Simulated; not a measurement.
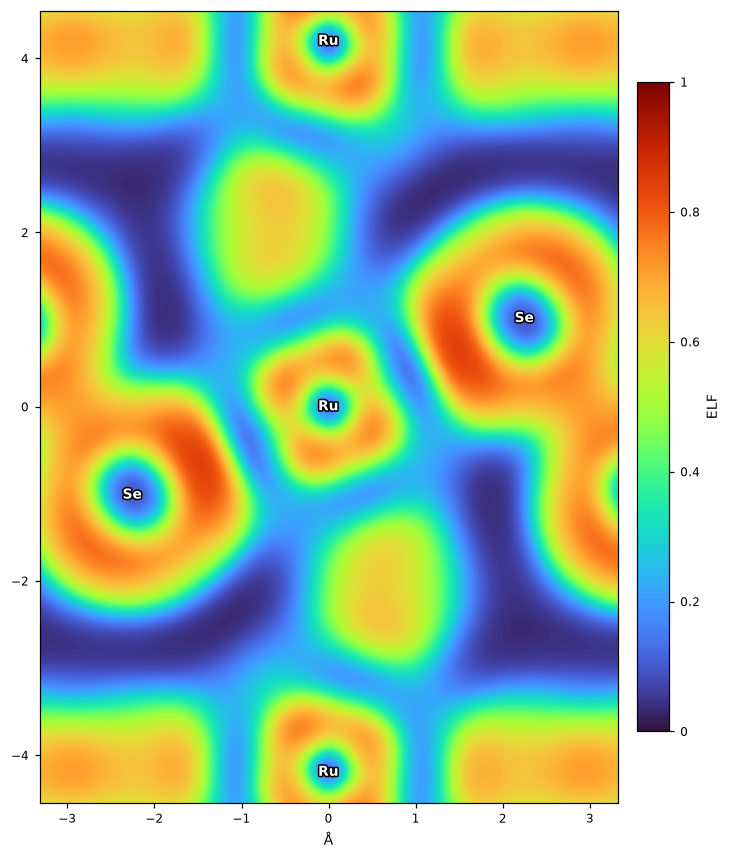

The picture shows: RuSe2. Electron localisation function on the (011) plane of the conventional cell.

Space group Pa-3; computed pressure about 3 GPa in this cell; the program warned that a starting moment wasn't kept; spin-polarised, but the moments vanished.

The calculation used DFT, r2SCAN, plane-wave PAW, default files, scalar-relativistic.

Core electrons are frozen (PAW), and the valence fields are smoothed inside the atomic spheres.

Describe what can be read from this map.

- The plane passes through Ru and Se nuclei.
- Ru–Se (2.47 Å): the ELF is about 0.45 at the midpoint.
- The features right at Ru lie inside the PAW spheres, where the map follows smoothed inner orbitals and isn't to be read closely.

Run time: the run behind this (12 atoms in its input) took 3 min of wall time on one thread of Arm Neoverse V1. The host was shared, and the program was a development build.
